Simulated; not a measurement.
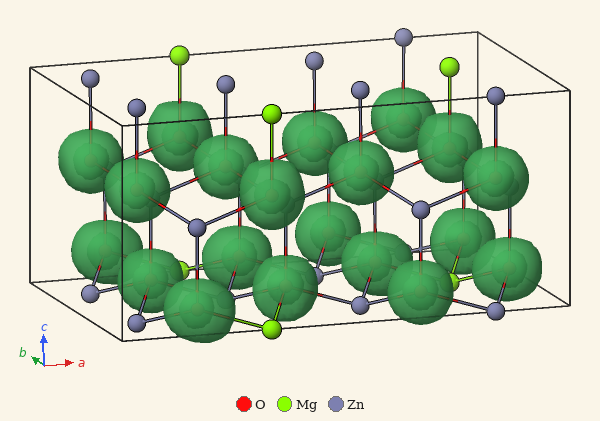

*MgZn7O8. Isosurface of the ELF at 0.75 (green), seen slightly off an axis. Only the valence region is drawn (cores and ρ < 0.01 e/Å³ removed). Sticks mark near contacts.*

Space group P1; a generated structure, not necessarily the stable one.

Level of theory: DFT r2SCAN, scalar-relativistic, plane waves, PAW.

In a PAW calculation such maps are meaningful between the atoms, not at the nuclei.

```cif
data_structure
_symmetry_space_group_name_H-M 'P 1'
_symmetry_Int_Tables_number 1
_cell_length_a 11.1899
_cell_length_b 6.4846
_cell_length_c 5.2047
_cell_angle_alpha 89.979
_cell_angle_beta 90.054
_cell_angle_gamma 90.033
_cell_volume 377.66
loop_
_atom_site_label
_atom_site_type_symbol
_atom_site_fract_x
_atom_site_fract_y
_atom_site_fract_z
_atom_site_occupancy
O1 O 0.08414 0.74947 0.62123 1
O2 O 0.58414 0.24947 0.62123 1
O3 O 0.83395 0.99982 0.62133 1
O4 O 0.33395 0.49982 0.62133 1
O5 O 0.33413 0.99988 0.62152 1
O6 O 0.83413 0.49988 0.62152 1
O7 O 0.58406 0.74945 0.62118 1
O8 O 0.08406 0.24945 0.62118 1
O9 O 0.66684 0.99980 0.12063 1
O10 O 0.16684 0.49980 0.12063 1
O11 O 0.91650 0.74853 0.11992 1
O12 O 0.41650 0.24853 0.11992 1
O13 O 0.41649 0.75120 0.11992 1
O14 O 0.91649 0.25120 0.11992 1
O15 O 0.16801 0.99978 0.11983 1
O16 O 0.66801 0.49978 0.11983 1
Mg1 Mg 0.83410 0.50000 0.00015 1
Mg2 Mg 0.33410 0.00000 0.00015 1
Zn1 Zn 0.08349 0.75095 0.00207 1
Zn2 Zn 0.58349 0.25095 0.00207 1
Zn3 Zn 0.33449 0.49990 0.00196 1
Zn4 Zn 0.83449 0.99990 0.00196 1
Zn5 Zn 0.58348 0.74850 0.00237 1
Zn6 Zn 0.08348 0.24850 0.00237 1
Zn7 Zn 0.66682 0.99919 0.50090 1
Zn8 Zn 0.16682 0.49919 0.50090 1
Zn9 Zn 0.91708 0.75078 0.49972 1
Zn10 Zn 0.41708 0.25078 0.49972 1
Zn11 Zn 0.41696 0.75016 0.49991 1
Zn12 Zn 0.91696 0.25016 0.49991 1
Zn13 Zn 0.16687 0.99941 0.49948 1
Zn14 Zn 0.66687 0.49941 0.49948 1
```

Q: What do the ELF domains correspond to?

A: At this value the surface marks out 16 regions wrapped around O (the valence shell of each), counted in one cell of 32 atoms. Any copies at cell faces, edges or corners count once. Along the contacts the grid gives the following. Mg–O (1.96 Å): the ELF peaks at about 0.85 in the valence shell of O, 0.7 Å from its nucleus, and is about 0.35 at the midpoint; an ionic contact with no shared pair. Zn–O (1.97 Å): the ELF peaks at about 0.85 in the valence shell of O, 0.6 Å from its nucleus, and is about 0.25 at the midpoint (no shared electron pair shows on this line).

Q: Metal or insulator at this level of theory?

A: It is gapped, with a Kohn–Sham gap of 1.5 eV at the computed k-points (the band edges may lie off the mesh, which would make the gap smaller).

Cost: the r2SCAN single point behind this (16 atoms in its input) took 18 s (wall time) on 4 threads of Intel Xeon 6975P-C (Granite Rapids), with a peak memory of 1.3 GiB. Launch command: `dft run input.yaml --threads 4 --pin off --max-ram 9216MiB --backend cpu --events-out ev --progress --plain --runs-dir out`. The host was shared, and the program was a development build.
